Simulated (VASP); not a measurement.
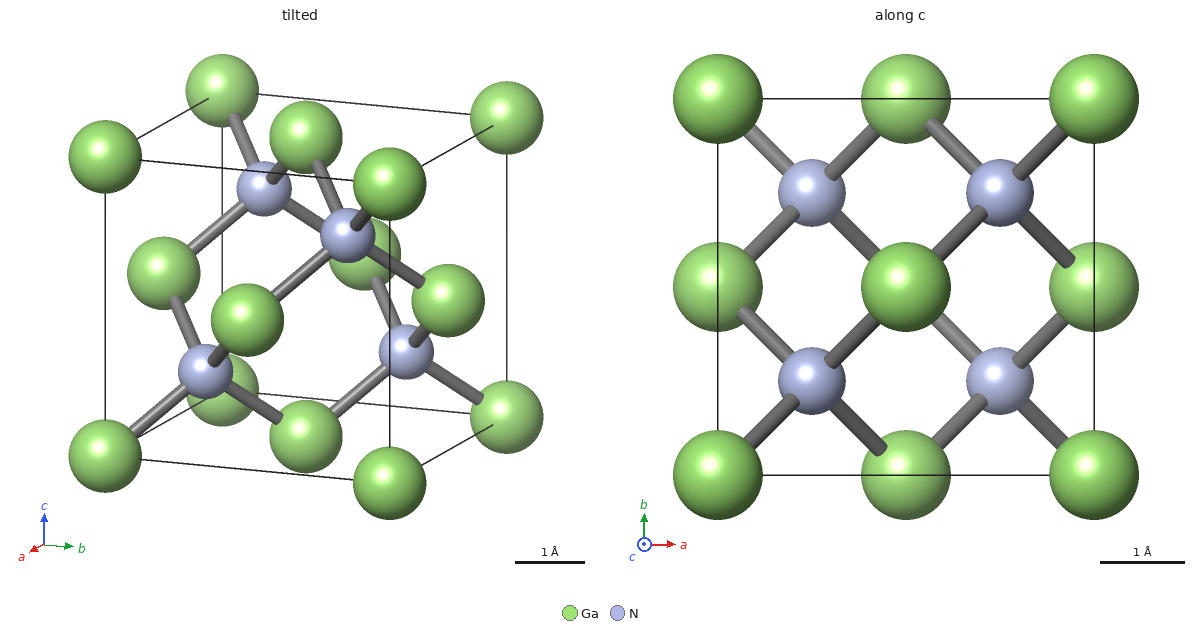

GaN, zinc blende type, space group F-43m (No. 216), a = 4.500 Å, b = 4.500 Å, c = 4.500 Å, α = 90.00°, β = 90.00°, γ = 90.00°. The crystal in a ball-and-stick representation, seen slightly off an axis and along the c axis. One conventional unit cell is outlined, and atoms on its boundary appear in each equivalent place. This one geometry was run with five functionals. The cell is a cell made by a generator, which needn't be a real form of the compound. The cell was built by a generator and isn't the measured one.

Alike in all runs: VASP 6.6.1; cutoff 520 eV; k mesh 8 × 8 × 8 on the run's cell of 2 atoms; occupations fermi-dirac, width 0.05 eV; no spin polarisation; no spin-orbit coupling. LDA runs use LDA potentials, the others PBE ones.

| level | pressure (GPa) | gap (eV) |
| --- | --- | --- |
| LDA | -4.7 | 1.78 |
| PBE | 6.0 | 1.75 |
| PBEsol | -0.5 | 1.71 |
| r2SCAN | 0.8 | 2.15 |
| SCAN | ? | ? |

What does SCAN give?

Pressure -0.2 GPa; gap 2.05 eV. That is between PBEsol and r2SCAN in pressure.

Order the levels by the equilibrium volume that these pressures point to, smallest first.

LDA (-4.7 GPa), PBEsol (-0.5 GPa), SCAN (-0.2 GPa), r2SCAN (0.8 GPa), PBE (6.0 GPa). A higher pressure at one volume points to a larger equilibrium volume, as long as the bulk moduli are alike; rows a few tenths of a GPa apart can't be told apart.

Gaps are the least found among the computed k-points, which can miss the band edges.

Caveat: rows whose functional differs from that of their potentials carry a shift in pressure and volume, which can reorder them; semilocal functionals give gaps below the measured ones.

Wall time of the runs with 2 atoms in the input: LDA single point, 6 s; PBE single point, 6.7 s; PBEsol single point, 6.8 s; r2SCAN single point, 38 s; SCAN single point, 42 s. They ran on one MPI rank of Intel Xeon Platinum 8488C (Sapphire Rapids). Launch command: `mpirun -np 1 vasp_std > vasp.out`. Each time covers all that its run computed. The hosts were shared with other jobs.
